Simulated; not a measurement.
Rh

Input

```
crystal:
  lattice:
    - [-1.4654120782, 1.4654120782, 1.4654120782]
    - [1.4654120782, -1.4654120782, 1.4654120782]
    - [1.4654120782, 1.4654120782, -1.4654120782]
  atoms:
    - { symbol: Rh, position: [0.0, 0.0, 0.0], spin: 0.873 }
hamiltonian:
  xc: r2scan
  pseudopotentials:
    kind: paw
    paw:
      Rh: "pseudopotentials/Rh.paw"
basis:
  ecutwfc: 500
  fft_grid_basis: typed
kpoints:
  mp_grid: { grid: [16, 16, 16], shift: [0, 0, 0] }
magnetization:
  spin_polarized: true
scf:
  occupations: { method: fermi_dirac, width: 0.05 }
  lower_state_search: "off"
output:
  stress: true
  write_density: true
  write_potential: true
  elf: true
  volumetric_format: npy
```

Command:

```sh
dft run input.yaml --threads 2 --pin off --max-ram 6144MiB --backend cpu --events-out ev --progress --plain --runs-dir out
```

Below, planes, directions and counts refer to the conventional cell (a = 2.93 Å, b = 2.93 Å, c = 2.93 Å, α = 90.00°, β = 90.00°, γ = 90.00°).

Space group Im-3m; set up as Rh, bcc; a generated structure, not necessarily the stable one; changed on purpose from its base cell (volume × 0.88); computed pressure about 41 GPa in this cell; spin-polarised.

Theory: DFT, r2SCAN, plane waves (500 eV) with PAW, scalar-relativistic.

Core electrons are frozen (PAW), and the valence fields are smoothed inside the atomic spheres.

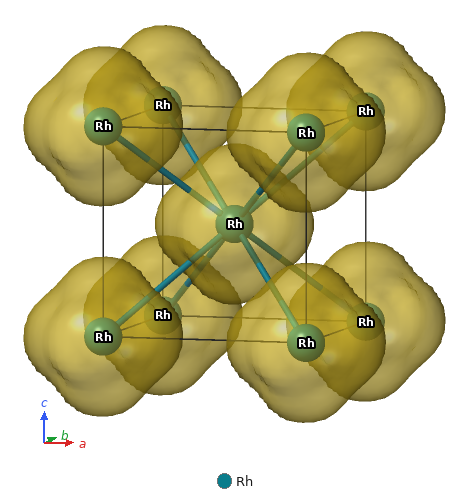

Figure 1. Isosurface of the spin density at +0.03 e/Å³ (yellow), seen slightly off an axis. Sticks mark near contacts.

> Where is the spin, and how is it ordered?

The largest spin moments sit on Rh: +0.6 μB (×2) in one cell of 2 atoms: parallel main moments, as they must be, since the calculation's own cell holds one magnetic site. The cell of the calculation (1 atoms) carries 0.6 μB of net spin moment.

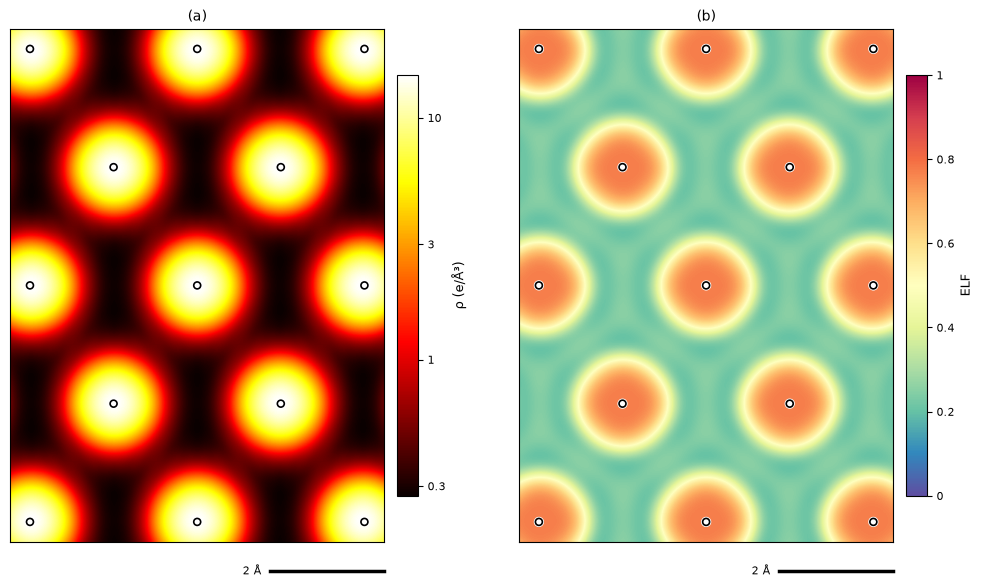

Figure 2. (a) valence electron density; (b) ELF on the (101) plane of the conventional cell. Circles mark the nuclei in the plane (Rh).

> Interpret the plot.

- The plane passes through Rh nuclei.
- Rh–Rh (2.54 Å): ρ is about 0.48 e/Å³ halfway; the ELF is about 0.25 at the midpoint; no localised pair shows between them.
- Between the atoms the lowest density in this plane is 0.27 e/Å³.
- The features right at Rh lie inside the PAW spheres, where the map follows smoothed inner orbitals and isn't to be read closely.

> Does the calculation give a band gap?

It is metallic or semimetallic at this level of theory: no gap opens.

Cost: a run of the r2SCAN equation of state behind this took 6.1 s of wall time on 2 threads of Arm Neoverse V2, with a peak memory of 0.32 GiB. The host was shared with other jobs. The program was a development build.
